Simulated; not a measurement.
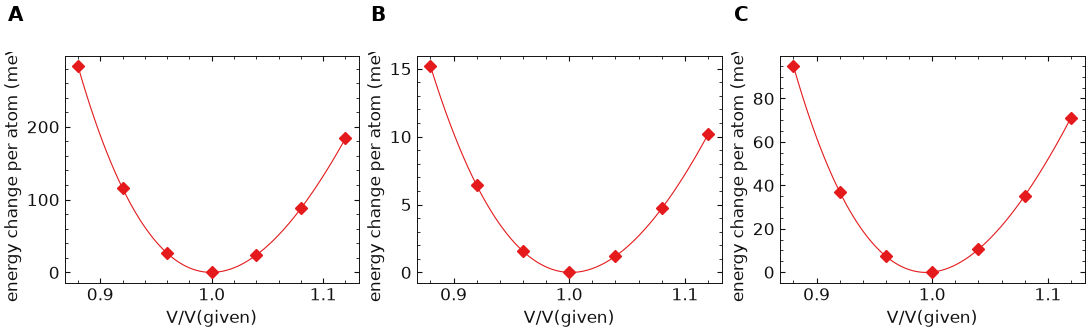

Each panel shows the energy change per atom against V/V(given) for one of these solids: Co, Fd-3m (No. 227), 15.7 Å³/atom; Li, P6_3/mmc (No. 194), 20.0 Å³/atom; Re, P6_3/mmc (No. 194), 15.5 Å³/atom.

Method: plane-wave DFT, scalar-relativistic PAW made under PBE with cores redone for the functional, no dispersion; the given relaxed cell is scaled uniformly, energy at zero smearing counts from the unscaled cell, pressure at the given Fermi-Dirac smearing is positive in compression. Level: BLYP, no spin polarisation.

Which panel belongs to which solid?

A is Re (energy change per atom from 0 meV to 283 meV, V0 15.52 Å³/atom, B0 323 GPa); B is Li (energy change per atom from 0.00 meV to 15.19 meV, V0 20 Å³/atom, B0 13.7 GPa); C is Co (energy change per atom from 0.00 meV to 94.91 meV, V0 15.57 Å³/atom, B0 116 GPa).

For Co, limits of the calculation: held non-magnetic: a magnetic state may lie lower.

Cost: 21 timed runs behind this (BLYP equation of state; inputs of 2 to 4 atoms) took 0.66 to 7 s of wall time each (median 2 s), on 2 threads of various Arm Neoverse and Intel Xeon processors. The hosts were shared, and the program was a development build.
